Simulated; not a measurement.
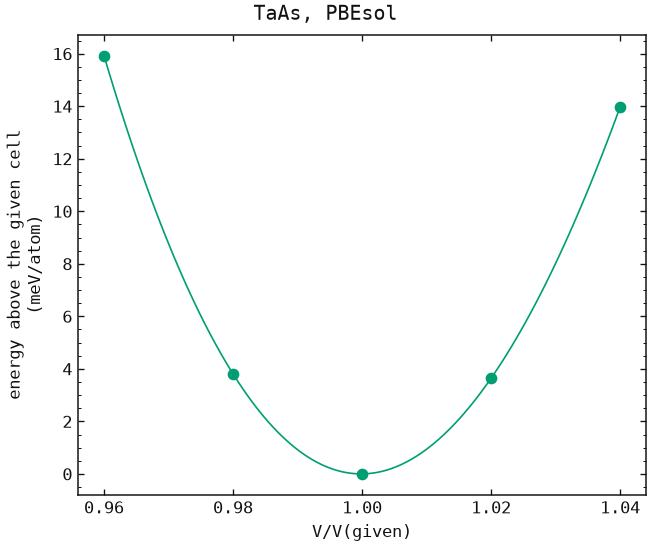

The figure shows the energy above the given cell against V/V(given) for TaAs, space group Fm-3m (No. 225) (cell built by us, not taken from a database).

Structure:
```xyz
2
Lattice="0.0000 2.6016 2.6016 2.6016 0.0000 2.6016 2.6016 2.6016 0.0000" Properties=species:S:1:pos:R:3 pbc="T T T"
Ta    2.6016    2.6016    2.6016
As    0.0000    0.0000    0.0000
```

How it was computed, with an electronic-structure code: plane-wave density functional theory, PAW datasets, Gaussian smearing 0.05 eV: equation of state, the given cell scaled in volume with shape and atoms relaxed at each volume (as far as symmetry leaves them free); third-order Birch-Murnaghan fit. Level: PBEsol, no spin polarisation.

```tsv
setting	value
PAW set	soft_2
wave cutoff	420 eV
k mesh	10×10×10
```

V(given) is 17.61 Å³/atom.

From this curve and the settings, what does the calculation give for the pressure at the same points?

The pressure falls from 7.6 GPa at V/V(given) 0.96 to −6.1 GPa at 1.04, and changes sign near 1.00.

| V/V(given) | pressure (GPa) |
| --- | --- |
| 0.96 | 7.6 |
| 0.98 | 3.6 |
| 1.00 | 0.0 |
| 1.02 | −3.2 |
| 1.04 | −6.1 |

Timing: 5 of the runs behind this (PBEsol single point; inputs of 2 atoms) took 0.7 to 2.4 s of wall time each (median 0.77 s), on 4 threads (processor not recorded). Launch command: `dft run input.yaml --threads 4 --pin off --max-ram 4096MiB --backend cpu --events-out ev --progress --plain --runs-dir out`. The program was a development build.
